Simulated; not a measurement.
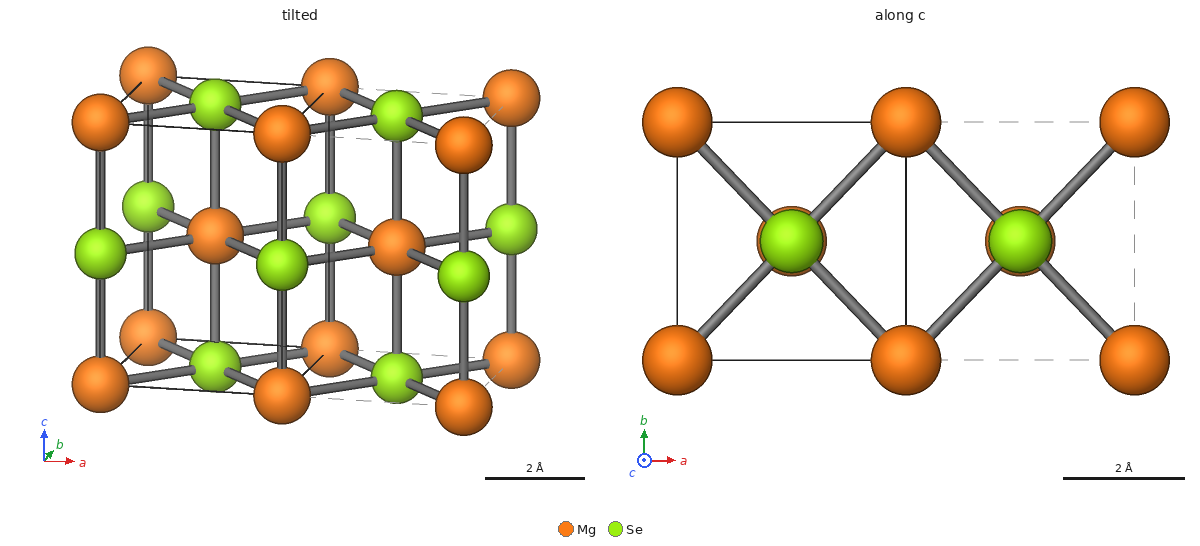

Crystal structure, ball-and-stick style, seen slightly off an axis and along the c axis. The picture spans 2×1×1 cells, one conventional unit cell being drawn with solid lines.

MgSe, space group Immm (No. 71), a = 3.79 Å, b = 3.95 Å, c = 5.47 Å, α = 90.00°, β = 90.00°, γ = 90.00°.

The numbers come from an electronic-structure code, DFT, r2SCAN, plane waves, PAW, using E_cut = 500 eV, k-points about 0.25 Å⁻¹ apart, no spin polarisation.

### How large a gap does the method give, if there is one?

A semiconductor at this level, with a gap of 2.23 eV, indirect; the smallest direct gap is 3.21 eV.

### What pressure does the calculation give for this cell?

The computed pressure is 0.0 GPa, close to zero. The stress isn't hydrostatic: its largest component is 1.9 GPa in size.

Provenance: a structure type filled with these elements by a generator (whether the compound takes this form wasn't checked). The cell was then strained or its atoms displaced on purpose. The program was used for an electronic-structure calculation on it.

The r2SCAN single point behind this (2 atoms in its input) took 4.7 s of wall time on 2 threads (processor not recorded). The program was a development build.
